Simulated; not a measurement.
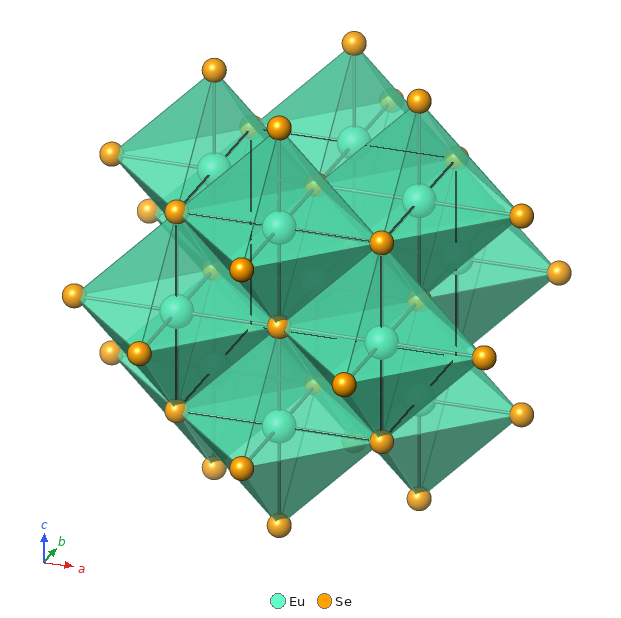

A polyhedral rendering, viewed from a general direction. The edges of the conventional unit cell are marked. Some neighbours outside the box are added. Cell: a = 5.994 Å, b = 5.994 Å, c = 5.994 Å, α = 90.00°, β = 90.00°, γ = 90.00°.

The solid is EuSe. The lattice is face-centred cubic and the space group Fm-3m (No. 225). The structure is of the kind named rock salt (NaCl type). One cell contains 4 Eu, 4 Se, 8 atoms in all. The polyhedra are EuSe6 octahedra; they share corners and edges. The coordination shell of Eu holds six Se in an octahedral arrangement at about 3.0 Å. Each Se atom is coordinated by six Eu in an octahedral arrangement at about 3.0 Å. The bonds build a three-dimensional framework.

Origin of the cell: a structure type known for this compound. The cell was then strained or its atoms displaced on purpose. It went into a calculation with the program.

The PBE single point behind this (2 atoms in its input) took 5.7 s (wall time) on 2 threads of Arm Neoverse V2, with a peak memory of 0.44 GiB. The host was shared with other jobs. The program was a development build.
